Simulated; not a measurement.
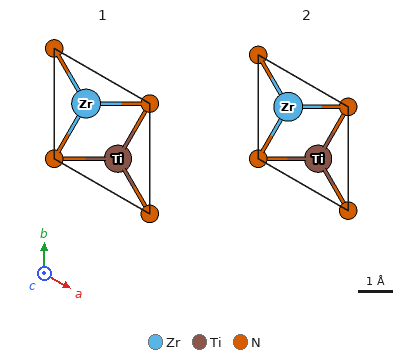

Two geometries of a crystal of ZrTiN2 (a generated structure, set up in P-6m2) (coarse preliminary run), drawn at one scale. One is the start of a relaxation, the other its converged end. The picture is a ball-and-stick view of the cell of the calculation, seen along the c axis.

All numbers below come from DFT PBE, scalar-relativistic, plane waves, PAW. Set-up: plane-wave cutoff 420 eV; k-point mesh 6 × 6 × 4; occupations gaussian; smearing width 0.1 eV; collinear spin; cell and atoms relaxed; force threshold 0.04 eV/Å; at most 70 steps.

Q: Which of the two is the end point?

A: Structure 2 is the relaxed one. The largest moves relative to the cell, 0.067 Å, are those of N atoms. Zr and Ti stay in place. The volume changes by −15.9 %, with a = b 3.261 → 3.069 Å (−5.9 %), c 5.618 → 5.332 Å (−5.1 %). Some distances before and after: Ti–Ti 3.261 → 3.069 Å, Zr–Zr 3.261 → 3.069 Å, Ti–Zr 3.382 → 3.201 Å, N–Ti 2.349 → 2.178 Å. Among the angles between lasting bonds that change: Zr–N–Ti 180.0° → 177.2°, N–Ti–N 73.4° → 71.1°, Zr–N–Zr 87.9° → 85.6°. The space group stays P-6m2 (No. 187). Over 5 accepted moves (7 points after the start) the energy falls by 0.930 eV per cell of the calculation. Largest force component: 0.59 eV/Å at the start, 0.0027 eV/Å at the end. The pressure goes from −29.14 to −0.02 GPa. At 2 points the geometry stayed and the basis and grid were re-selected for the new cell (energy shift of 9.3 meV per cell of the calculation at most each time). The program noted that the starting moments weren't kept.

Timing: the PBE cell relaxation behind this (4 atoms in its input) took 59 s on one thread of Intel Xeon Platinum 8259CL (Skylake/Cascade Lake), with a peak memory of 0.45 GiB. Launch command: `dft run input.yaml --threads 1 --pin off --max-ram 2560MiB --backend cpu --events-out ev --progress --plain --runs-dir out`. The host was shared with other jobs. The program was a development build.
